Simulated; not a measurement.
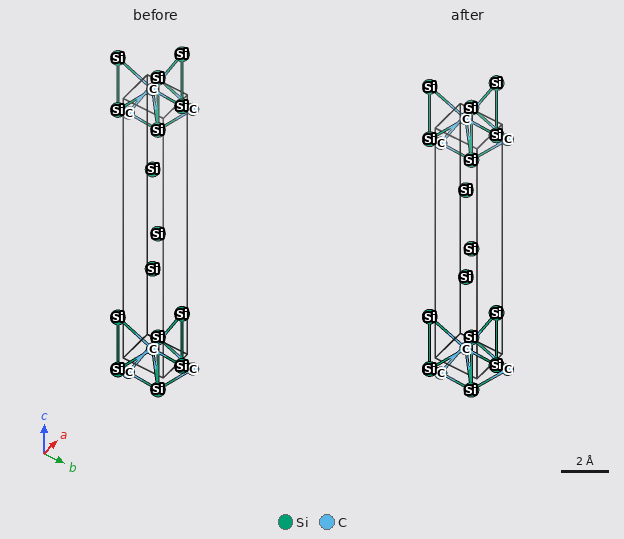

The structure of crystalline Si5C (a generated structure, set up in P-6m2) before (left) and after (right) a relaxation, at one scale.

The picture is a ball-and-stick view of the cell of the calculation, seen from a free direction.

Theory: DFT PBE, scalar-relativistic, plane waves, PAW. Set-up: plane-wave cutoff 420 eV; k-point mesh 18 × 18 × 4; occupations gaussian; smearing width 0.1 eV; no spin polarisation; cell and atoms relaxed; force threshold 0.01 eV/Å; at most 80 steps.

Summarise the run.

After 10 accepted moves (14 points after the start) the energy has fallen by 35.7 meV per atom. The largest force component goes from 0.073 to 0.00018 eV/Å. Pressure: 0.14 GPa at the start and 0.00 GPa at the end. The line search rejected the trial steps at points 6, 7 of the run, counted from 0. At 2 points the geometry stayed and the basis and grid were re-selected for the new cell (energy shift of 0.4 meV per atom at most each time). The largest moves relative to the cell, 0.14 Å, are those of Si atoms. C stays in place. Cell: a = b 2.771 → 2.890 Å (+4.3 %), c 12.060 → 10.681 Å (−11.4 %). Volume −3.7 %. Near-neighbour distances that change, for instance: C–Si 2.006 → 2.065 Å, Si–Si 2.421 → 2.433 Å. Bond angles that change, for instance: Si–C–Si 74.2° → 72.2°. The space group stays P-6m2 (No. 187).

Limits of the set-up: without a dispersion correction the spacing of layers or molecules that only dispersion holds together is unreliable.

Run time: the PBE cell relaxation behind this (6 atoms in its input) took 8.1 min (wall time) on one thread of Intel Xeon at 2.5 GHz (Skylake/Cascade Lake), with a peak memory of 0.46 GiB. Command: `dft run input.yaml --threads 1 --pin off --max-ram 2560MiB --backend cpu --events-out ev --progress --plain --runs-dir out`. The host was shared with other jobs. The program was a development build.
